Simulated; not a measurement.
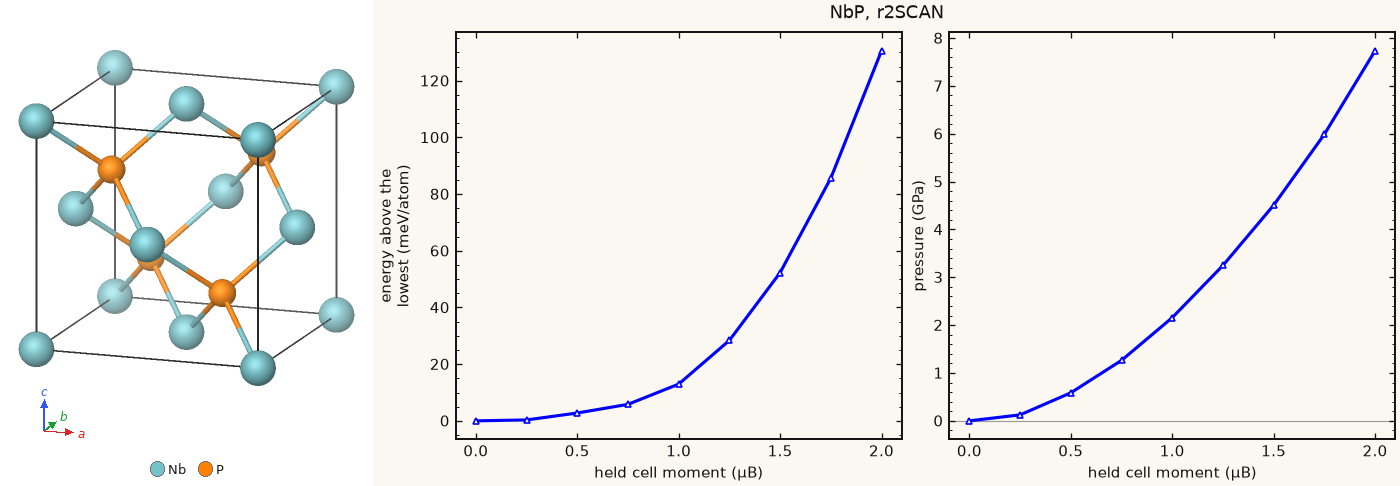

Method: fixed-spin-moment curve at fixed atoms: the total collinear moment of the cell is held, energies count from the lowest point of the curve, pressure is positive in compression; plane-wave DFT of a periodic cell. Level: r2SCAN, collinear spin.

cell charge 0 e; exact exchange fraction 0; potentials PAW default; wave cutoff 500 eV; k mesh 14x14x14; k shift none; occupation rule Gaussian; occupation width 0.1 eV.

Cell as given: a = 3.939 Å, b = 3.939 Å, c = 3.939 Å, α = 60.00°, β = 60.00°, γ = 60.00°; 2 atoms.

Energy above the lowest and pressure against held cell moment for NbP, space group F-43m (No. 216) (cell built by us, not taken from a database). The conventional cell is drawn beside the plot.

The energy above the lowest rises from 0 meV/atom at held cell moment 0.00 μB to 131 meV/atom at 2.00 μB. The pressure rises from −0.001 GPa at held cell moment 0.00 μB to 7.735 GPa at 2.00 μB.

Keep in mind: one run started without moments; not tested for a lower state.

Time and hardware: 9 timed runs behind this (r2SCAN single point; inputs of 2 atoms) needed 25 to 73 s of wall time each (median 65 s), on one thread of Intel Xeon at 2.5 GHz (Skylake/Cascade Lake). The hosts were shared, and the program was a development build.
